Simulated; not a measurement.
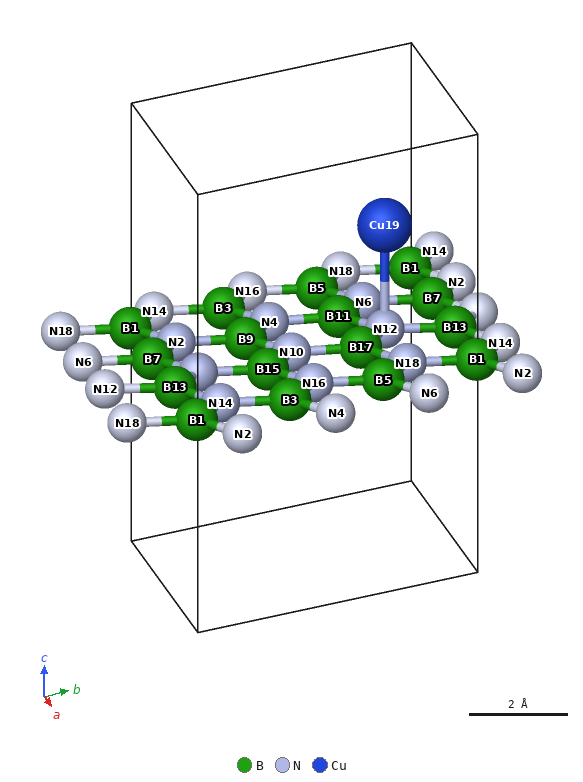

Fig. 1: The structure as given in the input (ball-and-stick view of the cell of the calculation, with the vacuum cut short, seen slightly off an axis; neighbours outside the cell are drawn fainter; atoms are numbered from 1 in the order of the input). Near neighbours in the crystal (not all of them lie inside the picture): B has 3 N at 1.44 to 1.46 Å; N has 3 B at 1.44 to 1.45 Å; N has 3 B at 1.46 Å and 1 Cu at 2.19 Å; Cu has 1 N at 2.19 Å.

## Run report: CuB₉N₉, nudged elastic band (part 1 of 4)

System: CuB₉N₉ (slab, 19 atoms in the cell).
Method: DFT PBE, scalar-relativistic, plane waves, PAW, spin-polarised.

It belongs to a series of runs on one base structure; here: band between the two ends. Figures and captions count atoms from 1; the log counts them from 0 in places.

### The input
```yaml
crystal:
  lattice:
    - [7.53, 0.0, 0.0]
    - [-3.765, 6.521171, 0.0]
    - [0.0, 0.0, 12.0]
  atoms:
    - { symbol: B, position: [-0.00268216, -0.00384877, 0.0814425] }
    - { symbol: "N", position: [0.21930236, 0.10714338, 0.08075701] }
    - { symbol: B, position: [-0.00300484, 0.32945304, 0.08127917] }
    - { symbol: "N", position: [0.21904425, 0.44013038, 0.08149252] }
    - { symbol: B, position: [-0.00300467, 0.66252835, 0.08124685] }
    - { symbol: "N", position: [0.21904376, 0.77389873, 0.08143758] }
    - { symbol: B, position: [0.33029657, -0.00384542, 0.08143205] }
    - { symbol: "N", position: [0.55256042, 0.10740291, 0.08142533] }
    - { symbol: B, position: [0.33029512, 0.32912429, 0.08145631] }
    - { symbol: "N", position: [0.5525569, 0.4401351, 0.08145815] }
    - { symbol: B, position: [0.32808056, 0.66153505, 0.08471203] }
    - { symbol: "N", position: [0.55266871, 0.77383956, 0.0874321] }
    - { symbol: B, position: [0.66492675, -0.00162696, 0.08450572] }
    - { symbol: "N", position: [0.88630775, 0.10740041, 0.08146117] }
    - { symbol: B, position: [0.66392586, 0.32945464, 0.08125646] }
    - { symbol: "N", position: [0.88596983, 0.44047502, 0.08126831] }
    - { symbol: B, position: [0.66492898, 0.66154063, 0.08460559] }
    - { symbol: "N", position: [0.88631531, 0.7738967, 0.08144343] }
    - { symbol: Cu, position: [0.55237493, 0.77361785, 0.26988712], spin: 0.18 }
magnetization:
  spin_polarized: true
basis:
  ecutwfc: 420.0
kpoints:
  mp_grid: { grid: [2, 2, 1] }
hamiltonian:
  xc: pbe
scf:
  occupations: { method: fermi_dirac, width: 0.02 }
  lower_state_search: "off"
neb:
  images: 5
  f_tol: 0.05
  initial_path: linear
  max_iterations: 38
  final_atoms:
    - { symbol: B, position: [0.0012229, 0.00244579, 0.08101105] }
    - { symbol: "N", position: [0.22339068, 0.11352844, 0.08083801] }
    - { symbol: B, position: [0.00085827, 0.33544089, 0.08167931] }
    - { symbol: "N", position: [0.22296192, 0.44592383, 0.0826017] }
    - { symbol: B, position: [0.00059683, 0.66891479, 0.08201411] }
    - { symbol: "N", position: [0.22294665, 0.78066365, 0.08332469] }
    - { symbol: B, position: [0.33467489, 0.00304732, 0.08190689] }
    - { symbol: "N", position: [0.55681524, 0.11363047, 0.08165061] }
    - { symbol: B, position: [0.33458263, 0.33544089, 0.08167931] }
    - { symbol: "N", position: [0.55679358, 0.44683937, 0.08179618] }
    - { symbol: B, position: [0.3343924, 0.66878481, 0.08819786] }
    - { symbol: "N", position: [0.557717, 0.78066365, 0.08332469] }
    - { symbol: B, position: [0.66837243, 0.00304732, 0.08190689] }
    - { symbol: "N", position: [0.89013776, 0.11352844, 0.08083801] }
    - { symbol: B, position: [0.66790608, 0.33581216, 0.08168515] }
    - { symbol: "N", position: [0.89004578, 0.44683937, 0.08179618] }
    - { symbol: B, position: [0.66831797, 0.66891479, 0.08201411] }
    - { symbol: "N", position: [0.89012223, 0.78024446, 0.08104183] }
    - { symbol: Cu, position: [0.34851531, 0.69703063, 0.28319335] }
  order_check: true
```

Launched with:
```bash
dft run input.yaml --threads 2 --pin off --max-ram 5120MiB --backend cpu --events-out ev --progress --plain --runs-dir out
```

### Output
```
Warning: neb: disabling space-group detection — the band's intermediate images generally break the endpoint symmetry, so no spatial operation reduces the k-mesh or symmetrises the density, except that a semilocal band can use its path's symmetry ahead of convergence; time reversal is kept, so that k and −k are solved as one point where they differ and the mesh holds both, and exact exchange and, on two spinor components, a DFT+U term hold to it where the run has them: on two components no moment then forms, and a state that bears one, which a typed moment (crystal.atoms[].spin; refused beside efield: under a hybrid functional) reaches, can lie lower, under hf by electronvolts; crystal.symmetry.detect: false (a key that needs symmetry detection or time reversal refuses this as the deck is read) with time_reversal: false beside it drops time reversal too
Engine: dft, x86_64-unknown-linux-gnu
Pseudopotentials: kind: paw
Pseudopotential: B, paw, valence charge 3, recommended cutoff 420 eV (normal), B.paw
Pseudopotential: N, paw, valence charge 5, recommended cutoff 420 eV (normal), N.paw
Pseudopotential: Cu, paw, valence charge 19, recommended cutoff 420 eV (normal), Cu.paw
Functional definition: PBE
  parameter kappa = 0.804
  parameter beta = 0.06672455060314922
  exchange = pbe_x(kappa = kappa, mu = beta*pi^2/3)
  correlation = pbe_c(beta = beta)
parallel-image band execution: 2 concurrent image workers
NEB image 0
Crystal: 19 atoms, lattice volume = 589.253 Å³
Basis set: ecut = 420 eV, 11561 PW (Γ), exchange–correlation on 108×108×162 points (8 copies of the dense FFT grid, shifted against one another)
Bands: 65, of which v1, the nominal top of the filled ones, is band 46 counted from 1 (45 counted from 0)
Symmetry: 1 space group operations
k-points: 4
Non-local potential: B, projectors of the file, l = 0: 2, l = 1: 2, l = 2: 1
Non-local potential: N, projectors of the file, l = 0: 2, l = 1: 2, l = 2: 1
Non-local potential: Cu, projectors of the file, l = 0: 3, l = 1: 2, l = 2: 3, l = 3: 1
PAW form: soft (Blöchl's): semilocal exchange-correlation on the pseudo side does not see the compensation charge
PAW one-centre angular grid: B, 110 points (default); XC on 64 Gauss nodes
PAW one-centre angular grid: N, 110 points (default); XC on 64 Gauss nodes
PAW one-centre angular grid: Cu, 590 points (default); XC on 64 Gauss nodes
Initial density: superposition of atomic densities (neutral atoms: chi_scale 0, normalization atom)
Starting moments: Σ|m| = 0.18 μB on 1 of 19 sites
Initial wavefunctions: pseudopotential atomic-orbital guess
Functional: x = pbe(κ = 0.804, μ = 0.2195149727645171), c = pbe(β = 0.06672455060314922)
SCF iter   1: F=—  HF=-11521.351510 eV  |F-HF|=—  |Δ(HF+E_count)|=         —  Δρ=5.80e-2 (↑5.57e-2 ↓5.80e-2)  dr2=9.53e1  dr2_m=1.94e-2  M=0.439 μB ∫|m|=0.513 μB  β_m=1.00  ethr=3.10e-3  ⟨swp⟩=9.8  Hψ=2903  notcnv=0  defer=6
preconditioner: auto → LDOS  [metal: Δε(μ)=0.021 eV  Ē_g=12.281 eV  σ=0.020 eV  W_gap=0.24  n_scr=96 (ndim 8)  ℏωp=12.3 eV  f_vac=0.608  D(μ)=25.60/eV (n_scr^D=232)]
spin=Collinear: LDOS preconditioning applied to the charge; magnetization (m = ρ↑ − ρ↓) channel mixes plain (no charge-response kernel on spin).
SCF iter   2: F=—  HF=-11510.042746 eV  |F-HF|=—  |Δ(HF+E_count)|=    1.13e1  Δρ=3.78e-2 (↑3.78e-2 ↓3.71e-2)  dr2=3.69e1  dr2_m=1.58e-2  M=0.457 μB ∫|m|=0.600 μB  β_m=1.00  ethr=3.10e-3  ⟨swp⟩=3.6  Hψ=1101  notcnv=0  defer=64
preconditioner: auto → Resta (q_TF=auto, 1.998 Å⁻¹)  ε∞=2.0  [insulator: Δε(μ)=0.062 eV  Ē_g=12.968 eV  σ=0.020 eV  W_gap=0.55  n_scr=96 (ndim 8)  ℏωp=13.1 eV  f_vac=0.605  D(μ)=13.13/eV (n_scr^D=96)  ε∞_Penn≈2.0  vacuum switching on, ρ_ref=1.2e-2 e/Å³]
spin=Collinear: Resta preconditioning applied to the charge; magnetization (m = ρ↑ − ρ↓) channel mixes plain (no charge-response kernel on spin).
SCF iter   3: F=—  HF=-11503.543019 eV  |F-HF|=—  |Δ(HF+E_count)|=    6.50e0  Δρ=1.54e-2 (↑1.16e-2 ↓1.54e-2)  dr2=2.61e0  dr2_m=9.02e-2  M=0.950 μB ∫|m|=0.971 μB  β_m=0.30  ethr=3.10e-3  ⟨swp⟩=4.0  Hψ=1297  notcnv=0  defer=102
SCF iter   4: F=—  HF=-11503.419933 eV  |F-HF|=—  |Δ(HF+E_count)|=   1.23e-1  Δρ=9.72e-3 (↑9.72e-3 ↓8.55e-3)  dr2=1.59e0  dr2_m=2.55e-2  M=0.999 μB ∫|m|=1.029 μB  β_m=1.00  ethr=2.87e-3  ⟨swp⟩=2.9  Hψ=702  notcnv=0  defer=106
SCF iter   5: F=—  HF=-11503.589055 eV  |F-HF|=—  |Δ(HF+E_count)|=   1.69e-1  Δρ=5.36e-3 (↑3.59e-3 ↓5.36e-3)  dr2=2.60e-1  dr2_m=1.47e-2  M=1.000 μB ∫|m|=1.022 μB  β_m=0.30  ethr=1.74e-3  ⟨swp⟩=3.1  Hψ=829  notcnv=0  defer=105
SCF iter   6: F=—  HF=-11503.670382 eV  |F-HF|=—  |Δ(HF+E_count)|=   8.13e-2  Δρ=2.58e-3 (↑1.61e-3 ↓2.58e-3)  dr2=7.82e-2  dr2_m=6.87e-3  M=1.000 μB ∫|m|=1.022 μB  β_m=1.00  ethr=2.85e-4  ⟨swp⟩=3.5  Hψ=754  notcnv=0  defer=104
SCF iter   7: F=—  HF=-11503.681677 eV  |F-HF|=—  |Δ(HF+E_count)|=   1.13e-2  Δρ=5.91e-4 (↑5.91e-4 ↓5.23e-4)  dr2=7.44e-3  dr2_m=1.05e-4  M=1.000 μB ∫|m|=1.025 μB  β_m=0.30  ethr=8.59e-5  ⟨swp⟩=4.4  Hψ=782  notcnv=0  defer=104
SCF iter   8: F=—  HF=-11503.682153 eV  |F-HF|=—  |Δ(HF+E_count)|=   4.76e-4  Δρ=2.59e-4 (↑2.31e-4 ↓2.59e-4)  dr2=1.06e-3  dr2_m=4.71e-5  M=1.000 μB ∫|m|=1.025 μB  β_m=0.30  ethr=8.17e-6  ⟨swp⟩=2.5  Hψ=1015  notcnv=0  defer=105
Mixer restart at iter 8: flushing history
spin-set hold released at iteration 8 (site moments contracting): the magnetisation degrees of freedom join the quasi-Newton model from the next iteration; the mixer history was flushed
SCF iter   9: F=—  HF=-11503.683246 eV  |F-HF|=—  |Δ(HF+E_count)|=   1.09e-3  Δρ=2.18e-4 (↑2.18e-4 ↓1.82e-4)  dr2=4.51e-4  dr2_m=3.25e-5  M=1.000 μB ∫|m|=1.025 μB  β_m=0.59  ethr=1.17e-6  ⟨swp⟩=2.0  Hψ=510  notcnv=0  defer=105
SCF iter  10: F=—  HF=-11503.685496 eV  |F-HF|=—  |Δ(HF+E_count)|=   2.25e-3  Δρ=6.58e-4 (↑4.07e-4 ↓6.58e-4)  dr2=4.37e-3  dr2_m=9.14e-5  M=1.000 μB ∫|m|=1.026 μB  β_m=0.34  ethr=4.96e-7  ⟨swp⟩=3.1  Hψ=884  notcnv=0  defer=105  recentre
SCF iter  11: F=—  HF=-11503.684570 eV  |F-HF|=—  |Δ(HF+E_count)|=   9.26e-4  Δρ=7.39e-5 (↑7.39e-5 ↓4.32e-5)  dr2=2.23e-5  dr2_m=1.20e-5  M=1.000 μB ∫|m|=1.026 μB  β_m=0.54  ethr=4.96e-7  ⟨swp⟩=3.0  Hψ=870  notcnv=0  defer=105
SCF iter  12: F=—  HF=-11503.684571 eV  |F-HF|=—  |Δ(HF+E_count)|=   1.58e-6  Δρ=2.22e-5 (↑2.22e-5 ↓1.43e-5)  dr2=2.52e-6  dr2_m=1.29e-6  M=1.000 μB ∫|m|=1.026 μB  β_m=0.54  ethr=2.45e-8  ⟨swp⟩=3.0  Hψ=943  notcnv=0  defer=105
SCF iter  13: F=—  HF=-11503.684572 eV  |F-HF|=—  |Δ(HF+E_count)|=   5.95e-7  Δρ=8.28e-6 (↑3.88e-6 ↓8.28e-6)  dr2=1.82e-7  dr2_m=1.79e-7  M=1.000 μB ∫|m|=1.026 μB  β_m=0.73  ethr=2.77e-9  ⟨swp⟩=2.0  Hψ=739  notcnv=0  defer=105
SCF iter  14: F=—  HF=-11503.684572 eV  |F-HF|=—  |Δ(HF+E_count)|=   2.59e-7  Δρ=5.42e-6 (↑2.02e-6 ↓5.42e-6)  dr2=2.07e-7  dr2_m=1.94e-8  M=1.000 μB ∫|m|=1.026 μB  β_m=0.77  ethr=1.10e-10  ⟨swp⟩=4.1  Hψ=1531  notcnv=0
iter 15 did not close the SCF: its close was put off for a magnetic moment that had not settled (scf_convergence_deferred on its scf_iter line)
SCF iter  15: F=-11503.684572 eV  HF=-11503.684572 eV  |F-HF|=1.04e-8  |Δ(HF+E_count)|=   7.99e-9  Δρ=9.20e-7 (↑5.90e-7 ↓9.20e-7)  dr2=1.12e-8  dr2_m=4.35e-10  M=1.000 μB ∫|m|=1.026 μB  β_m=0.64  ethr=1.10e-10  ⟨swp⟩=3.0  Hψ=1617  notcnv=0
SCF iter  16: F=-11503.684572 eV  HF=-11503.684572 eV  |F-HF|=6.37e-11  |Δ(HF+E_count)|=   2.61e-9  Δρ=1.40e-7 (↑1.39e-7 ↓1.40e-7)  dr2=1.79e-10  dr2_m=6.30e-11  M=1.000 μB ∫|m|=1.026 μB  ethr=1.24e-11  ⟨swp⟩=1.0  Hψ=1297  notcnv=0
SCF 1 converged in 16 iterations: F = -11503.684572 eV  dr2 = 1.79e-10
  greatest PAW one-centre occupation: 1.000 electrons in one spin orbital (limit 2), on the Cu atom at site 18 (counted from 0), in its partial waves of l = 0
NSCF: frozen V_eff on 4 k-points
NEB image 6
SCF iter   1: F=—  HF=-11521.398232 eV  |F-HF|=—  |Δ(HF+E_count)|=         —  Δρ=5.32e-2 (↑4.86e-2 ↓5.32e-2)  dr2=7.04e1  dr2_m=1.41e-1  M=0.677 μB ∫|m|=0.760 μB  β_m=1.00  ethr=3.10e-3  ⟨swp⟩=10.8  Hψ=3067  notcnv=0  defer=9
preconditioner: auto → LDOS  [metal: Δε(μ)=0.060 eV  Ē_g=12.232 eV  σ=0.020 eV  W_gap=0.49  n_scr=96 (ndim 8)  ℏωp=12.3 eV  f_vac=0.605  D(μ)=12.34/eV (n_scr^D=72)]
spin=Collinear: LDOS preconditioning applied to the charge; magnetization (m = ρ↑ − ρ↓) channel mixes plain (no charge-response kernel on spin).
[...]
preconditioner: auto → Resta (q_TF=auto, 1.998 Å⁻¹)  ε∞=2.0  [insulator: Δε(μ)=0.184 eV  Ē_g=13.711 eV  σ=0.020 eV  W_gap=0.97  n_scr=96 (ndim 8)  ℏωp=13.6 eV  f_vac=0.607  D(μ)=0.60/eV (n_scr^D=0)  ε∞_Penn≈2.0  vacuum switching on, ρ_ref=1.4e-2 e/Å³]
spin=Collinear: Resta preconditioning applied to the charge; magnetization (m = ρ↑ − ρ↓) channel mixes plain (no charge-response kernel on spin).
Mixer restart at iter 7: flushing history
spin-set hold released at iteration 7 (site moments contracting): the magnetisation degrees of freedom join the quasi-Newton model from the next iteration; the mixer history was flushed
NSCF: frozen V_eff on 4 k-points
NEB end point (image 0): max|allowed force component| = 1.536e-2 eV/Å (the criterion of neb.relax_end_points is 1.000e-2)
NEB end point (image 6): max|allowed force component| = 7.588e-3 eV/Å (the criterion of neb.relax_end_points is 1.000e-2)
NEB image 1
preconditioner: auto → LDOS  [metal: Δε(μ)=0.013 eV  Ē_g=12.302 eV  σ=0.020 eV  W_gap=0.16  n_scr=96 (ndim 8)  ℏωp=12.3 eV  f_vac=0.607  D(μ)=22.17/eV (n_scr^D=182)]
spin=Collinear: LDOS preconditioning applied to the charge; magnetization (m = ρ↑ − ρ↓) channel mixes plain (no charge-response kernel on spin).
preconditioner: auto → Resta (q_TF=auto, 1.998 Å⁻¹)  ε∞=2.0  [insulator: Δε(μ)=0.065 eV  Ē_g=12.972 eV  σ=0.020 eV  W_gap=0.54  n_scr=96 (ndim 8)  ℏωp=13.1 eV  f_vac=0.605  D(μ)=11.45/eV (n_scr^D=66)  ε∞_Penn≈2.0  vacuum switching on, ρ_ref=1.2e-2 e/Å³]
spin=Collinear: Resta preconditioning applied to the charge; magnetization (m = ρ↑ − ρ↓) channel mixes plain (no charge-response kernel on spin).
Mixer restart at iter 15: flushing history
spin-set hold released at iteration 15 (site moments' squared step at or under half its running peak, from the soft ceiling on): the magnetisation degrees of freedom join the quasi-Newton model from the next iteration; the mixer history was flushed
NEB image 2
preconditioner: auto → LDOS  [metal: Δε(μ)=0.032 eV  Ē_g=12.289 eV  σ=0.020 eV  W_gap=0.35  n_scr=96 (ndim 8)  ℏωp=12.3 eV  f_vac=0.607  D(μ)=16.11/eV (n_scr^D=110)]
spin=Collinear: LDOS preconditioning applied to the charge; magnetization (m = ρ↑ − ρ↓) channel mixes plain (no charge-response kernel on spin).
preconditioner: auto → Resta (q_TF=auto, 1.998 Å⁻¹)  ε∞=2.0  [insulator: Δε(μ)=0.064 eV  Ē_g=12.955 eV  σ=0.020 eV  W_gap=0.66  n_scr=96 (ndim 8)  ℏωp=13.1 eV  f_vac=0.608  D(μ)=5.23/eV (n_scr^D=22)  ε∞_Penn≈2.0  vacuum switching on, ρ_ref=1.2e-2 e/Å³]
spin=Collinear: Resta preconditioning applied to the charge; magnetization (m = ρ↑ − ρ↓) channel mixes plain (no charge-response kernel on spin).
Mixer restart at iter 7: flushing history
spin-set hold released at iteration 7 (site moments contracting): the magnetisation degrees of freedom join the quasi-Newton model from the next iteration; the mixer history was flushed
NEB image 3
preconditioner: auto → LDOS  [metal: Δε(μ)=0.015 eV  Ē_g=12.278 eV  σ=0.020 eV  W_gap=0.18  n_scr=96 (ndim 8)  ℏωp=12.3 eV  f_vac=0.606  D(μ)=17.03/eV (n_scr^D=110)]
spin=Collinear: LDOS preconditioning applied to the charge; magnetization (m = ρ↑ − ρ↓) channel mixes plain (no charge-response kernel on spin).
preconditioner: auto → Resta (q_TF=auto, 1.998 Å⁻¹)  ε∞=2.0  [insulator: Δε(μ)=0.187 eV  Ē_g=13.838 eV  σ=0.020 eV  W_gap=0.98  n_scr=96 (ndim 8)  ℏωp=13.6 eV  f_vac=0.608  D(μ)=0.32/eV (n_scr^D=0)  ε∞_Penn≈2.0  vacuum switching on, ρ_ref=1.4e-2 e/Å³]
spin=Collinear: Resta preconditioning applied to the charge; magnetization (m = ρ↑ − ρ↓) channel mixes plain (no charge-response kernel on spin).
Mixer restart at iter 8: flushing history
spin-set hold released at iteration 8 (site moments contracting): the magnetisation degrees of freedom join the quasi-Newton model from the next iteration; the mixer history was flushed
NEB image 4
preconditioner: auto → LDOS  [metal: Δε(μ)=0.015 eV  Ē_g=12.256 eV  σ=0.020 eV  W_gap=0.18  n_scr=96 (ndim 8)  ℏωp=12.3 eV  f_vac=0.606  D(μ)=12.87/eV (n_scr^D=84)]
spin=Collinear: LDOS preconditioning applied to the charge; magnetization (m = ρ↑ − ρ↓) channel mixes plain (no charge-response kernel on spin).
preconditioner: auto → Resta (q_TF=auto, 1.998 Å⁻¹)  ε∞=2.0  [insulator: Δε(μ)=0.278 eV  Ē_g=13.778 eV  σ=0.020 eV  W_gap=1.00  n_scr=96 (ndim 8)  ℏωp=13.6 eV  f_vac=0.608  D(μ)=0.03/eV (n_scr^D=0)  ε∞_Penn≈2.0  vacuum switching on, ρ_ref=1.4e-2 e/Å³]
spin=Collinear: Resta preconditioning applied to the charge; magnetization (m = ρ↑ − ρ↓) channel mixes plain (no charge-response kernel on spin).
Mixer restart at iter 7: flushing history
spin-set hold released at iteration 7 (site moments contracting): the magnetisation degrees of freedom join the quasi-Newton model from the next iteration; the mixer history was flushed
NEB image 5
preconditioner: auto → LDOS  [metal: Δε(μ)=0.047 eV  Ē_g=12.236 eV  σ=0.020 eV  W_gap=0.42  n_scr=96 (ndim 8)  ℏωp=12.3 eV  f_vac=0.605  D(μ)=12.07/eV (n_scr^D=66)]
spin=Collinear: LDOS preconditioning applied to the charge; magnetization (m = ρ↑ − ρ↓) channel mixes plain (no charge-response kernel on spin).
preconditioner: auto → Resta (q_TF=auto, 1.998 Å⁻¹)  ε∞=2.0  [insulator: Δε(μ)=0.281 eV  Ē_g=13.736 eV  σ=0.020 eV  W_gap=1.00  n_scr=96 (ndim 8)  ℏωp=13.6 eV  f_vac=0.608  D(μ)=0.05/eV (n_scr^D=0)  ε∞_Penn≈2.0  vacuum switching on, ρ_ref=1.4e-2 e/Å³]
spin=Collinear: Resta preconditioning applied to the charge; magnetization (m = ρ↑ − ρ↓) channel mixes plain (no charge-response kernel on spin).
Mixer restart at iter 7: flushing history
spin-set hold released at iteration 7 (site moments contracting): the magnetisation degrees of freedom join the quasi-Newton model from the next iteration; the mixer history was flushed
NEB iter   1: max|band force component| = 1.335e-1 eV/Å  barrier→ = 0.0716 eV  barrier← = -0.0028 eV  CI = image 5  Δτ_max = 0.1080 Å  (115 SCF iters)
  M     (μB):  +1.0000  +1.0000  +1.0000  +1.0000  +1.0000  +1.0000  +1.0000
  M_abs (μB):   1.0505   1.0510   1.0540   1.0602   1.0695   1.0782   1.0841
NEB image 1
Initial density: handed on by an earlier stage of this run
Starting moments: Σ|m| = 0.18 μB on 1 of 19 sites; this step starts from the density that it was given
Initial wavefunctions: those handed on with the density
preconditioner: auto → Resta (q_TF=auto, 1.998 Å⁻¹)  ε∞=2.1  [insulator: Δε(μ)=0.769 eV  Ē_g=13.008 eV  σ=0.020 eV  W_gap=1.00  n_scr=96 (ndim 8)  ℏωp=13.9 eV  f_vac=0.640  D(μ)=0.00/eV (n_scr^D=0)  ε∞_Penn≈2.1  vacuum switching on, ρ_ref=1.2e-2 e/Å³]
spin=Collinear: Resta preconditioning applied to the charge; magnetization (m = ρ↑ − ρ↓) channel mixes plain (no charge-response kernel on spin).
NEB image 2
preconditioner: auto → Resta (q_TF=auto, 1.998 Å⁻¹)  ε∞=2.2  [insulator: Δε(μ)=0.747 eV  Ē_g=12.970 eV  σ=0.020 eV  W_gap=1.00  n_scr=96 (ndim 8)  ℏωp=13.9 eV  f_vac=0.640  D(μ)=0.00/eV (n_scr^D=0)  ε∞_Penn≈2.2  vacuum switching on, ρ_ref=1.2e-2 e/Å³]
spin=Collinear: Resta preconditioning applied to the charge; magnetization (m = ρ↑ − ρ↓) channel mixes plain (no charge-response kernel on spin).
```

Timing: the PBE path search behind this (19 atoms in its input) needed 7.2 min of wall time on 2 threads of Intel Xeon Platinum 8488C (Sapphire Rapids), with a peak memory of 2.3 GiB. The host was shared, so the time is rough. The program was a development build.
